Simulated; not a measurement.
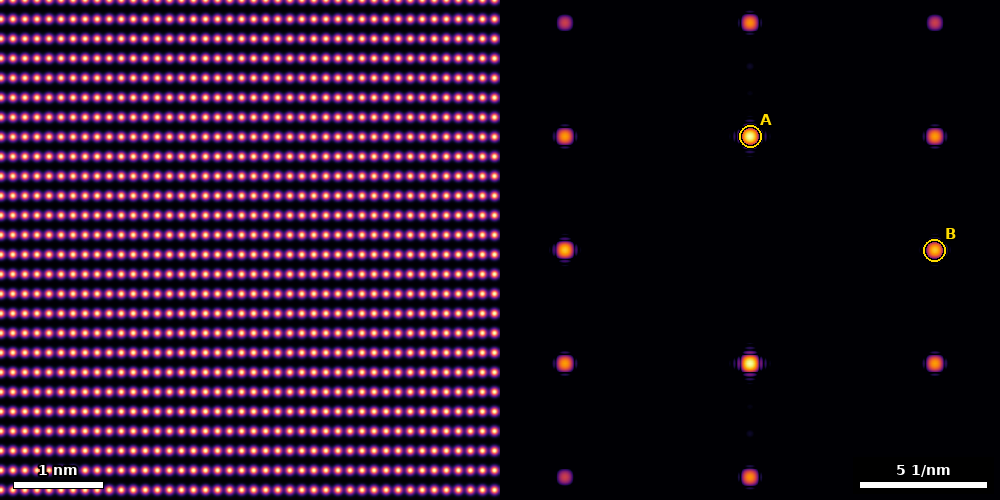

Z-contrast image of Rh (P6_3/mmc, No. 194) along [210]. Simulated incoherent Z contrast: every atom adds Z^1.6 spread by a probe of 0.78 Å full width; channelling and multiple scattering are left out. Model: the geometry relaxed with DFT PBE, scalar-relativistic, plane waves, PAW; the starting structure was generated, so it need not be a known form of this composition.

The right panel is the modulus of the image's Fourier transform on a logarithmic scale.

a = 2.712 Å, b = 2.712 Å, c = 8.837 Å, α = 90.00°, β = 90.00°, γ = 120.00°

### Index the marked spots and give their plane spacings (the zone axis points at the viewer; indices equivalent by symmetry, or all signs reversed, are as good).

A: (0 0 -4), d = 2.21 Å; B: (1 -2 0), d = 1.36 Å. A and B enclose 90°, and every spot obeys the zone law hu + kv + lw = 0 for [210].

A run of the PBE cell relaxation behind this (4 atoms in its input) took 56 s on one thread of Arm Neoverse V2. The host was shared, and the program was a development build.
